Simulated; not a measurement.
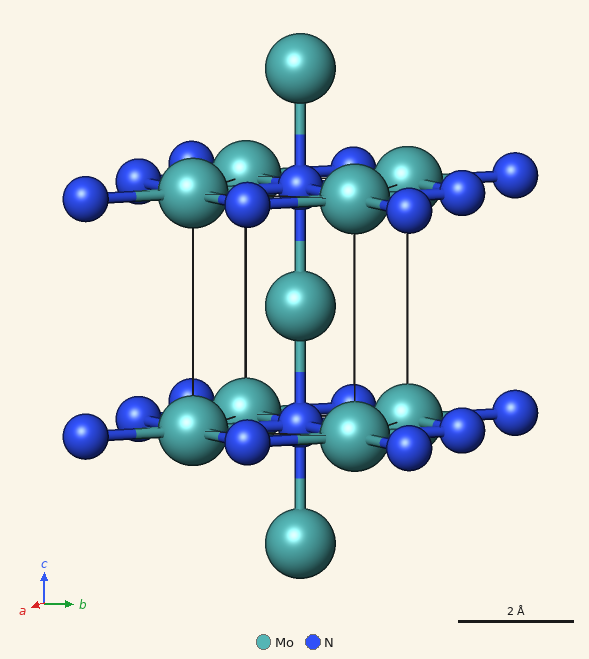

View slightly off an axis, drawn as a ball-and-stick model. Thin lines show the conventional unit cell, with boundary atoms drawn in all their periodic places. Atoms of adjacent cells appear where they bond to atoms in the box. Cell: a = 2.97 Å, b = 2.97 Å, c = 4.17 Å, α = 90.00°, β = 90.00°, γ = 90.00°.

The structure comes from a random cell made by a generator, so it need not be a real form of the compound. Earlier steps of the study may have refined or changed the cell and positions. A calculation with the program used it as input.

Q: Characterise what is shown.

A: The formula is Mo₂N. It belongs to space group P4/mmm (No. 123) and has a primitive tetragonal lattice. With Z = 1, the cell contains 2 Mo, 1 N. N is coordinated by six Mo in an octahedral arrangement at about 2.1 Å. Mo takes two kinds of site: 1a with four N in a square planar arrangement at about 2.1 Å; 1d with two N in a linear arrangement at about 2.1 Å. Some metal-metal contacts may not be counted. The bonds build a three-dimensional framework.

All computed values are from DFT PBE, scalar-relativistic, plane waves, PAW. Settings: a cutoff energy of 420 eV, Brillouin-zone sampling on a 16×16×12 mesh, Gaussian smearing of 0.1 eV, no spin polarisation.

Q: How large a gap does the method give, if there is one?

A: No gap: in this calculation bands cross the Fermi level.

Q: How are the electrons shared out in a Bader analysis?

A: Mo +0.57 to +1.02 e; N -1.58 e.

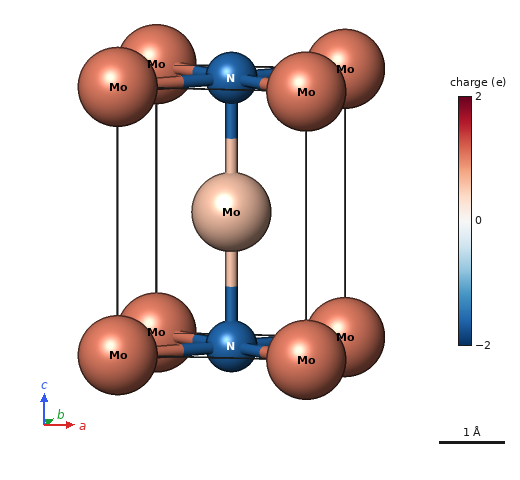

The atoms coloured by those charges. The run's cell of 3 atoms is drawn.

Q: Does this geometry sit at a stationary point of the energy?

A: Yes. All forces vanish to within 0.01 eV/Å. The pressure is 0.0 GPa, close to zero.

Time and hardware: the PBE single point behind this (3 atoms in its input) needed 38 s of wall time on one thread of Intel Xeon Platinum 8488C (Sapphire Rapids), with a peak memory of 0.61 GiB. Launch command: `dft run input.yaml --threads 1 --pin off --max-ram 2560MiB --backend cpu --events-out ev --progress --plain --runs-dir out`. The host was shared with other jobs. The program was a development build.
